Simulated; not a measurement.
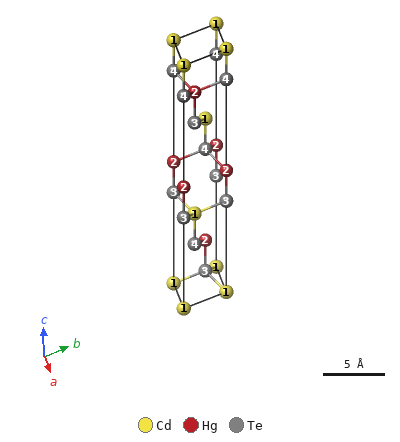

Fig. 1: The input geometry (ball-and-stick view of the cell 3 times as large as that of the calculation, set on its symmetry axes, seen at an oblique angle; atoms are numbered from 1 in the order of the input). An atom can appear more than once, as a periodic image. Near neighbours in the periodic cell (some may lie outside the picture): Cd has 4 Te at 2.84 Å; Hg has 4 Te at 2.85 Å; Te has 3 Cd at 2.84 Å and 1 Hg at 2.85 Å; Te has 1 Cd at 2.84 Å and 3 Hg at 2.85 Å.

## CdHgTe₂: single-point calculation

CdHgTe₂ (4 atoms in the cell), computed with DFT, HSE06, plane waves, norm-conserving potentials (unnamed code).

The structure was built on a prototype by a generator; it need not be a known phase. The run did not end well. The geometry comes from this level: r2SCAN. It belongs to a series of runs on one base structure; here: hamiltonian.pseudopotentials = nc. Figures and captions count atoms from 1; the log counts them from 0 in places.

**Input**
```yaml
crystal:
  lattice:
    - [2.3233203813, 1.3413696475, 7.5697176049]
    - [-2.3233203813, 1.3413696475, 7.5697176049]
    - [0.0, -2.6827392951, 7.5697176049]
  atoms:
    - { symbol: Cd, position: [1.0003317132, 0.0003317132, 0.0003317132] }
    - { symbol: Hg, position: [0.4999851469, 0.4999851469, 0.4999851469] }
    - { symbol: Te, position: [0.3745431268, 0.3745431268, 0.3745431268] }
    - { symbol: Te, position: [0.875140013, 0.875140013, 0.875140013] }
kpoints:
  mp_grid: { grid: [4, 4, 4] }
hamiltonian:
  xc: hse06
  pseudopotentials: { kind: nc }
scf:
  occupations: { method: fermi_dirac, width: 0.02 }
  n_extra_bands: 5
output:
  forces: true
  stress: true
  eigenvalues: true
```

Hardware: 4 threads of Arm Neoverse V1, 112 GiB of memory available, shared host.

Command:
```bash
dft run input.yaml --threads 4 --pin off --max-ram 3686MiB --backend cpu --events-out ev --progress --plain --runs-dir out
```

**The program's output**
```
Warning: output.stress: scf.convergence.dr2_threshold = 1e-7 eV (the SCF's general default) is looser than the 4e-10 eV advised for a printed stress (1e-10 eV for each atom of the cell: 4). What an SCF threshold leaves in a stress goes as its square root, and in the free energy as the threshold itself, and one threshold admits the most on a small cell: of the crystals measured, under no hybrid functional and no lock of the moments, on runs that ended without the residual-converged pass, on stresses that held no estimate of that error, the worst erred by over 100 MPa in a component at 1e-7 eV an atom and by under 5 at 1e-10. Set scf.convergence.dr2_threshold to 4e-10 eV or tighter. The threshold is an SCF's pass mark: one that does not reach it within its budget of iterations ends unconverged, or closes short of it on a stop that the run arms, and scf.convergence.dr2_threshold's page says what that costs each kind of run
Warning: output.stress: scf.exx.energy_threshold = 1e-6 eV is looser than the 4e-8 eV advised for a stress under a hybrid functional (1e-8 eV for each atom of the cell: 4). Every SCF of the exchange loop can meet its threshold on dr2 while the loop round them stops early: no threshold on dr2 bounds what that leaves in the stress. Set scf.exx.energy_threshold to 4e-8 eV or tighter. The threshold is the loop's pass mark: a loop that does not reach it within its budget of cycles ends unconverged, and scf.exx.energy_threshold's page has the law
basis.fft_grid_basis auto: the FFT boxes are laid along the combinations [[1, 0, -1], [0, 1, -1], [0, 0, 1]] of the cell's own vectors, 4.647, 4.647 and 8.031 Å long. The dense box has 54×54×90 points. Along the cell's own vectors, as sized, it would have 90×90×90, 2.78 times as many. Of the 6 symmetry operations that the crystal satisfies within crystal.symmetry.tolerance (time reversal apart; of a slab, those that keep its plane) the dense box along the cell's own vectors carries 6, and the one as laid loses 4 of those. basis.fft_grid_basis: typed keeps the cell's own vectors: state it where this run's energies or levels are differenced outside the engine with another run's, or held beside a run that keeps those vectors.
scf.n_extra_bands = 5 over 36 filled bands (N_el = 72.0): the run solves 41 bands
Engine: dft, aarch64-unknown-linux-gnu
Pseudopotentials: kind: nc
Pseudopotential: Cd, nc, valence charge 20, recommended cutoff 1071 eV (normal), Cd.nc.paw
Pseudopotential: Hg, nc, valence charge 20, recommended cutoff 897.975746 eV (normal), Hg.nc.paw
Pseudopotential: Te, nc, valence charge 16, recommended cutoff 1120 eV (normal), Te.nc.paw
Functional definition: HSE06
  parameter a = 0.25
  parameter omega = 0.11/bohr
  exchange = pbe_x - a*pbe_x_sr(omega) + a*exact_x_sr(omega)
  correlation = pbe_c
Crystal: 4 atoms, lattice volume = 141.543 Å³
Basis set: ecut = 1120 eV, 11993 PW (Γ), FFT grids on a1−a3, a2−a3, a3, exchange–correlation on 108×108×180 points (8 copies of the dense FFT grid, shifted against one another)
Bands: 41, of which v1, the nominal top of the filled ones, is band 36 counted from 1 (35 counted from 0)
Symmetry: 6 space group operations
Space group: R3m (ITA 160), of the structure as read, at distance tolerance 5.2e-5 Å
k-points: 13 of 64 (time reversal used)
Non-local potential: Cd, projectors of the file, l = 0: 2, l = 1: 2, l = 2: 2, l = 3: 1
Non-local potential: Hg, projectors of the file, l = 0: 2, l = 1: 2, l = 2: 2, l = 3: 1
Non-local potential: Te, projectors of the file, l = 0: 3, l = 1: 3, l = 2: 2, l = 3: 2
Initial density: superposition of atomic densities (chi_scale 0.1, normalization cell, long waves kept (reshape's long-wave potential 0.15 eV rms))
Initial wavefunctions: pseudopotential atomic-orbital guess
Functional: x = pbe(κ = 0.804, μ = 0.2195149727645171), c = pbe(β = 0.06672455060314922), warm-up for x = pbe(κ = 0.804, μ = 0.2195149727645171) + 0.25 (exact − pbe) at short range (hse, ω = 0.20786987370883472 Å⁻¹), c = pbe(β = 0.06672455060314922); HSE06 as pw.x's `hse` composes it (authors' and Libxc's form: `xc: wpbeh`)
SCF iter   1: F=—  HF=-15226.849720 eV  |F-HF|=—  |Δ(HF+E_count)|=         —  Δρ=3.11e-2  dr2=2.84e0  ethr=1.00e-1  ⟨swp⟩=6.5  Hψ=1749  notcnv=0
preconditioner: auto → none  [insulator: Δε(μ)=0.399 eV  Ē_g=9.710 eV  σ=0.020 eV  W_gap=0.53  n_scr=28 (ndim 8)  ℏωp=18.7 eV  f_vac=0.178  D(μ)=0.88/eV (n_scr^D=2)]
SCF iter   2: F=—  HF=-15226.517848 eV  |F-HF|=—  |Δ(HF+E_count)|=   3.32e-1  Δρ=1.91e-2  dr2=1.68e0  ethr=3.95e-3  ⟨swp⟩=5.7  Hψ=1463  notcnv=0  defer=12
iter 3 solved again at ethr=7.99e-5 eV; its pass at ethr=2.34e-3 eV (dr2=5.75e-2 eV) is discarded
SCF iter   3: F=—  HF=-15226.115773 eV  |F-HF|=—  |Δ(HF+E_count)|=   4.02e-1  Δρ=7.59e-3  dr2=5.93e-2  ethr=7.99e-5  ⟨swp⟩=4.4  Hψ=2518  notcnv=0  defer=9
SCF iter   4: F=—  HF=-15226.111195 eV  |F-HF|=—  |Δ(HF+E_count)|=   4.58e-3  Δρ=3.07e-3  dr2=1.33e-2  ethr=7.99e-5  ⟨swp⟩=4.8  Hψ=1314  notcnv=0  defer=8
SCF iter   5: F=—  HF=-15226.110403 eV  |F-HF|=—  |Δ(HF+E_count)|=   7.92e-4  Δρ=9.09e-4  dr2=1.04e-3  ethr=1.85e-5  ⟨swp⟩=4.8  Hψ=1312  notcnv=0  defer=14
SCF iter   6: F=—  HF=-15226.110315 eV  |F-HF|=—  |Δ(HF+E_count)|=   8.79e-5  Δρ=4.53e-4  dr2=1.04e-4  ethr=1.44e-6  ⟨swp⟩=4.1  Hψ=1189  notcnv=0  defer=4
SCF iter   7: F=—  HF=-15226.110138 eV  |F-HF|=—  |Δ(HF+E_count)|=   1.77e-4  Δρ=1.03e-4  dr2=5.82e-6  ethr=1.44e-7  ⟨swp⟩=3.1  Hψ=1322  notcnv=0  defer=1
SCF iter   8: F=—  HF=-15226.110142 eV  |F-HF|=—  |Δ(HF+E_count)|=   4.02e-6  Δρ=3.03e-5  dr2=5.28e-7  ethr=8.08e-9  ⟨swp⟩=3.2  Hψ=1220  notcnv=0
SCF iter   9: F=—  HF=-15226.110142 eV  |F-HF|=—  |Δ(HF+E_count)|=   5.13e-7  Δρ=1.02e-5  dr2=1.08e-7  ethr=7.34e-10  ⟨swp⟩=3.4  Hψ=1290  notcnv=0
SCF iter  10: F=—  HF=-15226.110142 eV  |F-HF|=—  |Δ(HF+E_count)|=   7.06e-9  Δρ=2.77e-6  dr2=6.97e-9  ethr=1.50e-10  ⟨swp⟩=3.1  Hψ=1279  notcnv=0
SCF iter  11: F=-15226.110142 eV  HF=-15226.110142 eV  |F-HF|=5.17e-10  |Δ(HF+E_count)|=   7.32e-9  Δρ=7.89e-7  dr2=8.97e-10  ethr=9.69e-12  ⟨swp⟩=3.3  Hψ=1353  notcnv=0
SCF 1 converged in 11 iterations: F = -15226.110142 eV  dr2 = 8.97e-10
```

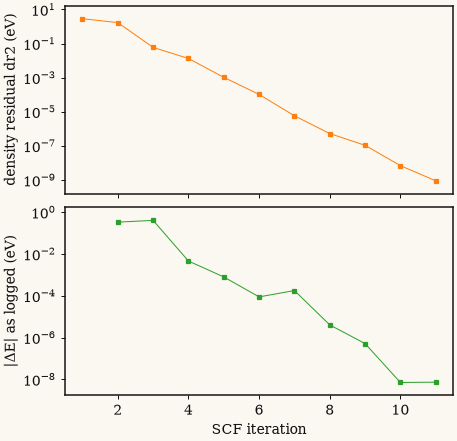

Fig. 2: Convergence of the self-consistent field: density residual dr2 and size of the energy change against the SCF iteration. The run ended after 11 iterations.

**Outcome**

```tsv
quantity	value
outcome	stopped at the time limit
space group (tolerance 0.01 Å)	R3m (160)
wall time	70 s (CPU time 4.3 min)
peak memory	2.2 GiB
```

**What went wrong**

Settings chosen away from the usual ones: hamiltonian.pseudopotentials = nc. The run was cut off by its time limit, so the output is incomplete. The program warns: the exchange loop's threshold is looser than advised for the stress; the SCF threshold is looser than advised for the printed stress.
